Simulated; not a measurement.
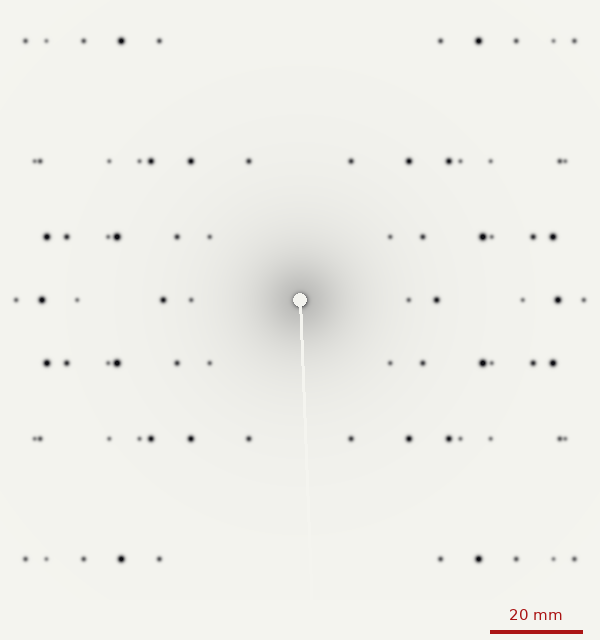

Simulated X-ray rotation photograph: Cu Kα radiation (λ = 1.5418 Å), cylindrical film of radius 57.3 mm unrolled, rotation axis vertical and normal to the beam, kinematic intensities without Lorentz or polarisation factors, the film spanning ±63° about the beam; spots down to d = 1.35 Å.

Question: Measure the layer lines and find the identity period along the axis.

Answer: The first layer line lies 13.8 mm from the equator, so tan ν = 0.242, sin ν = 0.235 and the period is λ/sin ν = 6.57 Å. Further lines follow at 30.5, 56.9 mm.

The crystal is Pt, space group P6_3/mmc (No. 194), a = 4.30 Å, c = 4.96 Å (hexagonal axes). Structure: coordinates from a relaxation with DFT PBEsol, scalar-relativistic, plane waves, PAW; the starting structure was generated, so it need not be a known form of this composition.

Question: About which axis was it rotated?

Answer: About [101] (or an equivalent direction), whose length in the conventional cell is 6.565 Å.

Cost: the PBEsol cell relaxation behind this (4 atoms in its input) took 73 s on one thread (processor not recorded). The program was a development build.
